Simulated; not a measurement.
System: Te, space group P6_3/mmc (No. 194).

Structure:
```
Te
1.0
     3.98890    0.00000    0.00000
    -1.99445    3.45449    0.00000
     0.00000    0.00000    8.53987
Te
4
Direct
  0.00000 0.00000 0.00000
  0.00000 0.00000 0.50000
  0.33333 0.66667 0.25000
  0.66667 0.33333 0.75000
```

Calculation: plane-wave DFT, scalar-relativistic PAW made under PBE with cores redone for the functional, no dispersion; the given relaxed cell is scaled uniformly, energy at zero smearing counts from the unscaled cell, pressure at the given Fermi-Dirac smearing is positive in compression. Level: LDA, no spin polarisation.

- wave cutoff: 420 eV
- smearing width: 0.1 eV
- k mesh: 10×10×4

V(given) is 29.42 Å³/atom.

Predict the energy change per atom and pressure against V/V(given). The V/V(given) takes the values 0.88, 0.92, 0.96, 1.00, 1.04, 1.08, 1.12.

A third-order Birch–Murnaghan fit gives V0 = 29.42 Å³/atom, B0 = 61.5 GPa and B′ = 4.6. The energy change per atom is 103 meV at V/V(given) 0.88 and 66 meV at 1.12; the lowest computed point is at V/V(given) 1.00 (0 meV), in a single well. The pressure falls from 10.56 GPa at V/V(given) 0.88 to −5.32 GPa at 1.12, and changes sign near 1.00.

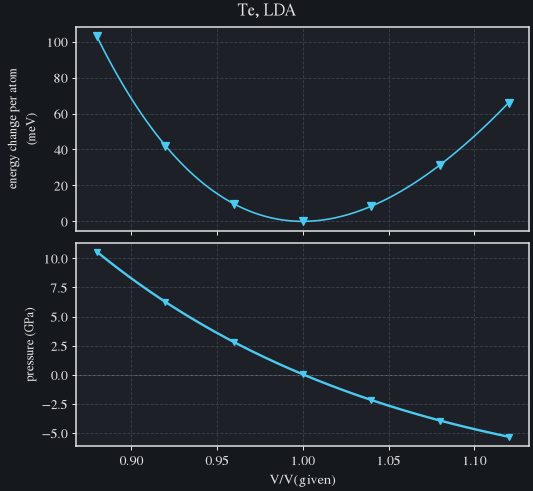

Time and hardware: 7 timed runs behind this (inputs of 4 atoms) took 3.5 to 5.1 s of wall time each (median 3.9 s), on 2 threads of Arm Neoverse V2. Launch command: `dft run input.yaml --threads 2 --pin off --max-ram 5120MiB --backend cpu --events-out ev --progress --plain --runs-dir out`. The hosts were shared with other jobs. The program was a development build.
